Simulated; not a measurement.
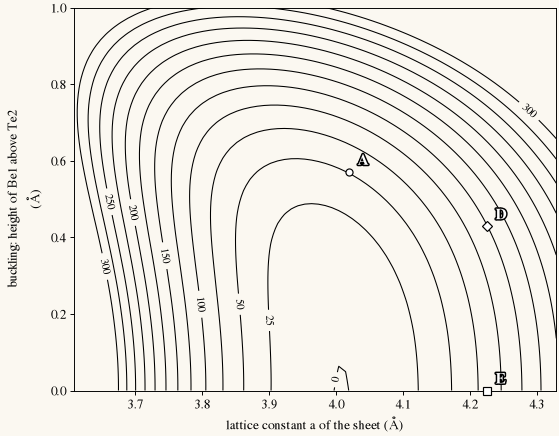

A two-dimensional sheet of BeTe of the honeycomb type (2 atoms in the cell). The lattice constant and the buckling of a sheet are varied, nothing relaxed. Coordinates scanned: (1) lattice constant a of the sheet (both vectors scaled alike); (2) buckling: height of Be1 above Te2. Grid: 8 × 8 points. Points are written as (first, second). Energies are in meV/atom, from the lowest grid point. These are results of an electronic-structure code, DFT PBE+D3(BJ), scalar-relativistic, plane waves, PAW, not measurements. Settings: cutoff 420 eV, k-mesh 9×9×1, gaussian smearing 0.02 eV, no spin polarisation.

In the figure: contour lines labelled in meV/atom (none above 300), lettered points. Between grid points the surface is interpolated.

What kind of point is each of A, D: minimum, saddle, maximum or slope?

A: on a slope; D: on a slope. (In these two coordinates alone; a stationary point may lie a little off the grid point.)

Rank the lettered points by energy, lowest first.

A (51 meV/atom), E (85 meV/atom), D (125 meV/atom).

Run time: the run behind this (2 atoms in its input) took 9.3 min on one thread of Arm Neoverse V1. Launch command: `dft run input.yaml --threads 1 --pin off --max-ram 3072MiB --backend cpu --events-out ev --progress --plain --runs-dir out`. The host was shared with other jobs. The program was a development build.
